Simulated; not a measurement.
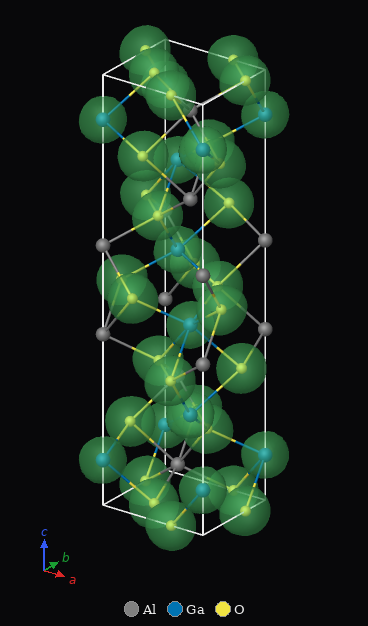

Figure 1: AlGaO3. Isosurface of the valence pseudo-density at 1 e/Å³ (green), seen slightly off an axis. Sticks mark near contacts.

Space group R32; a generated structure, not necessarily the stable one.

All numbers below come from DFT PBEsol, scalar-relativistic, plane waves, PAW.

Core electrons are frozen (PAW), and the valence fields are smoothed inside the atomic spheres.

Q: What does this surface tell about the bonding?

A: At this value the density breaks into separate islands; it holds about 70 % of the electrons treated as valence (semicore included). It bridges none of the near contacts. It is pinched off along the shortest Al–O (1.87 Å), Ga–O (1.92 Å), Al–O (1.98 Å) and Ga–O (2.07 Å) contacts. On the grid the lowest density along these lines, outside the cores, is 0.5 e/Å³ (Al–O, 1.87 Å), 0.69 e/Å³ (Ga–O, 1.92 Å), 0.4 e/Å³ (Al–O, 1.98 Å) and 0.5 e/Å³ (Ga–O, 2.07 Å).

Run time: the run behind this (10 atoms in its input) took 6.6 s (wall time) on 4 threads of Intel Xeon at 2.7 GHz, with a peak memory of 0.47 GiB. The host was shared with other jobs. The program was a development build.
